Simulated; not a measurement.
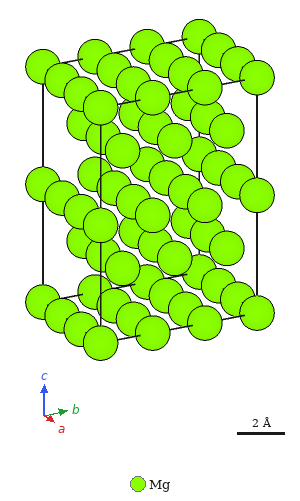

Starting frame of a dynamics run of a 36-atom cell of Mg. The cell was cut from the hcp crystal. The picture is a spheres-only view of the simulation cell, seen slightly off an axis.

Theory: DFT PBE, scalar-relativistic, plane waves, PAW.

The input:
```yaml
accuracy: low
crystal:
  lattice:
    - [9.63, 0.0, 0.0]
    - [-4.815, 8.339825, 0.0]
    - [0.0, 0.0, 10.42608]
  atoms:
    - { symbol: Mg, position: [0.0, 0.0, 0.0] }
    - { symbol: Mg, position: [0.1111111, 0.2222222, 0.25] }
    - { symbol: Mg, position: [0.0, 0.0, 0.5] }
    - { symbol: Mg, position: [0.1111111, 0.2222222, 0.75] }
    - { symbol: Mg, position: [0.0, 0.3333333, 0.0] }
    - { symbol: Mg, position: [0.1111111, 0.5555556, 0.25] }
    - { symbol: Mg, position: [0.0, 0.3333333, 0.5] }
    - { symbol: Mg, position: [0.1111111, 0.5555556, 0.75] }
    - { symbol: Mg, position: [0.0, 0.6666667, 0.0] }
    - { symbol: Mg, position: [0.1111111, 0.8888889, 0.25] }
    - { symbol: Mg, position: [0.0, 0.6666667, 0.5] }
    - { symbol: Mg, position: [0.1111111, 0.8888889, 0.75] }
    - { symbol: Mg, position: [0.3333333, 0.0, 0.0] }
    - { symbol: Mg, position: [0.4444444, 0.2222222, 0.25] }
    - { symbol: Mg, position: [0.3333333, 0.0, 0.5] }
    - { symbol: Mg, position: [0.4444444, 0.2222222, 0.75] }
    - { symbol: Mg, position: [0.3333333, 0.3333333, 0.0] }
    - { symbol: Mg, position: [0.4444444, 0.5555556, 0.25] }
    - { symbol: Mg, position: [0.3333333, 0.3333333, 0.5] }
    - { symbol: Mg, position: [0.4444444, 0.5555556, 0.75] }
    - { symbol: Mg, position: [0.3333333, 0.6666667, 0.0] }
    - { symbol: Mg, position: [0.4444444, 0.8888889, 0.25] }
    - { symbol: Mg, position: [0.3333333, 0.6666667, 0.5] }
    - { symbol: Mg, position: [0.4444444, 0.8888889, 0.75] }
    - { symbol: Mg, position: [0.6666667, 0.0, 0.0] }
    - { symbol: Mg, position: [0.7777778, 0.2222222, 0.25] }
    - { symbol: Mg, position: [0.6666667, 0.0, 0.5] }
    - { symbol: Mg, position: [0.7777778, 0.2222222, 0.75] }
    - { symbol: Mg, position: [0.6666667, 0.3333333, 0.0] }
    - { symbol: Mg, position: [0.7777778, 0.5555556, 0.25] }
    - { symbol: Mg, position: [0.6666667, 0.3333333, 0.5] }
    - { symbol: Mg, position: [0.7777778, 0.5555556, 0.75] }
    - { symbol: Mg, position: [0.6666667, 0.6666667, 0.0] }
    - { symbol: Mg, position: [0.7777778, 0.8888889, 0.25] }
    - { symbol: Mg, position: [0.6666667, 0.6666667, 0.5] }
    - { symbol: Mg, position: [0.7777778, 0.8888889, 0.75] }
basis:
  ecutwfc: 420.0
kpoints:
  mp_grid: { grid: [2, 2, 1] }
hamiltonian:
  xc: pbe
scf:
  occupations: { method: fermi_dirac, width: 0.11 }
  lower_state_search: "off"
md:
  timestep: 3.0
  n_steps: 200
  ensemble: nvt_langevin
  temperature: 1300.0
  initial_velocities: maxwell_boltzmann
  seed: 571616
  friction: 0.02
```

Launched with:
```bash
dft run input.yaml --threads 4 --pin off --max-ram 10240MiB --backend cpu --events-out ev --progress --plain --runs-dir out
```

> What does the trajectory do?

Over the second half the temperature averages 1370 K (spread ±169 K). The potential energy still changes at the end, so equilibrium isn't shown. The potential energy in the second half lies on average 171 meV per atom above the first frame. Root-mean-square distances from the starting positions over the second half, with the common drift of all atoms taken out: Mg 0.48 Å. That is small against the typical shortest distance between atoms in the first frame, about 3.2 Å: the atoms vibrate about their sites and the arrangement holds.

Along the run (each row but the first and the last is the mean over the interval that it begins):

```csv
time (fs),potential energy (meV/atom),T (K)
0.0,0.0,1264
60.0,152.1,1180
120.0,170.3,1253
180.0,188.2,1216
240.0,167.7,1449
300.0,195.4,1354
360.0,188.8,1267
420.0,156.4,1295
480.0,142.4,1506
540.0,172.4,1443
600.0,196.3,1040
```

The paths of the atoms:

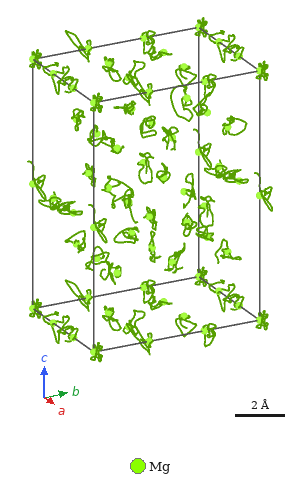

Limits of the set-up: the k-point mesh may be coarse for a cell with partly filled bands; the program's low-accuracy preset was used.

Timing: the PBE dynamics run behind this (36 atoms in its input) needed 11 min (wall time) on 4 threads of AMD EPYC 9R45 (Zen 5), with a peak memory of 3.2 GiB. The host was shared, and the program was a development build.
